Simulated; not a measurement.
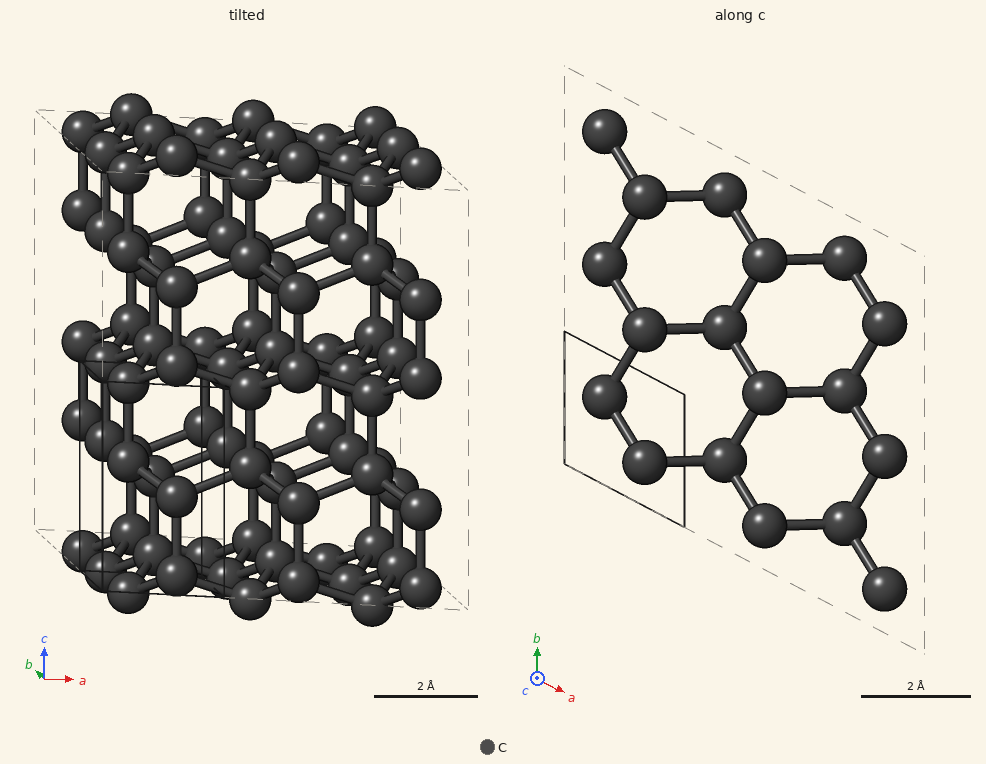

A ball-and-stick rendering, viewed slightly off an axis and along the c axis. 3×3×2 cells are drawn; the solid outline is the unit cell.

C, a = 2.50 Å, b = 2.45 Å, c = 4.17 Å, α = 90.00°, β = 90.00°, γ = 117.84°.

Calculation details: DFT, HSE06, plane waves, PAW; a basis cut at 420 eV, k-points on a 9×9×4 grid, no spin polarisation.

Predict the gap.

Answer. An insulator at this level, with a gap of 4.20 eV, indirect; the smallest direct gap is 5.61 eV.

Would the cell expand or shrink if it could?

Answer. The computed pressure is -4.9 GPa (stretched: it would shrink). The stress isn't hydrostatic: its largest component is 28.9 GPa in size.

The starting point was a structure type filled with this element by a generator (whether the element takes this form wasn't checked). The cell was then strained or its atoms displaced on purpose. It went into a calculation with the program.

At this level of theory the cell isn't at rest (stretched, at -5 GPa), so its distances can differ from those at equilibrium, the more so the softer the solid.

Timing: the HSE06 single point behind this (4 atoms in its input) took 52 s (wall time) on 2 threads of Arm Neoverse V1. Launch command: `dft run input.yaml --threads 2 --pin off --max-ram 2211MiB --backend cpu --events-out ev --progress --plain --runs-dir out`. The host was shared with other jobs. The program was a development build.
